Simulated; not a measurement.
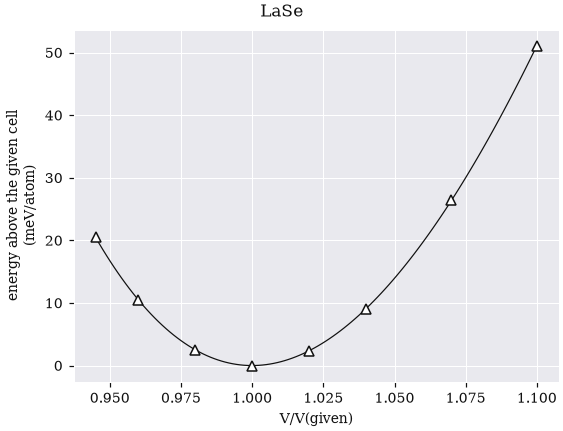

Plotted: energy above the given cell against V/V(given) for LaSe, space group Fm-3m (No. 225) (cell built by us, not taken from a database).

Starting cell:
```
CELL_PARAMETERS angstrom
0.00000 3.05313 3.05313
3.05313 0.00000 3.05313
3.05313 3.05313 0.00000
ATOMIC_POSITIONS crystal
La 0.50000 0.50000 0.50000
Se 0.00000 0.00000 0.00000
```

Calculation: plane-wave density functional theory, PAW datasets, Gaussian smearing 0.05 eV: equation of state, the given cell scaled in volume with shape and atoms relaxed at each volume (as far as symmetry leaves them free); third-order Birch-Murnaghan fit. Level: PBE, no spin polarisation.

PAW set soft_2; wave cutoff 420 eV; k mesh 10×10×10; symmetry use detected.

V(given) is 28.46 Å³/atom.

This calculation gives: equilibrium volume 28.46 Å³/atom and bulk modulus 68.7 GPa.

Now La is replaced by Yb on all its sites, which gives YbSe in the same structure. What happens?

The equilibrium volume falls from 28.46 to 25.11 Å³/atom (−12 %) and the bulk modulus falls from 68.7 to 50.2 GPa (−27 %).

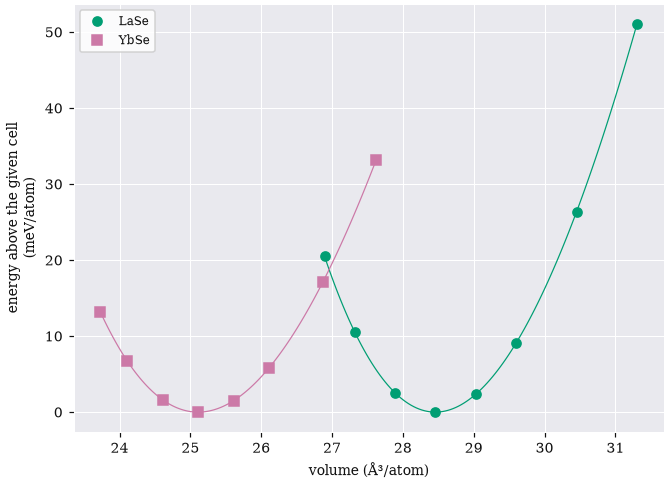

The two results together.

V0 and the bulk modulus come from third-order Birch–Murnaghan fits.

Timing: 16 of the runs behind this (PBE single point; inputs of 2 atoms) took 1.5 to 15 s of wall time each (median 2.7 s), on 2 threads of Arm Neoverse N1 or Arm Neoverse V2. Launch command of the longest: `dft run input.yaml --threads 2 --pin off --max-ram 3072MiB --backend cpu --events-out ev --progress --plain --runs-dir out`. The hosts were shared, and the program was a development build.
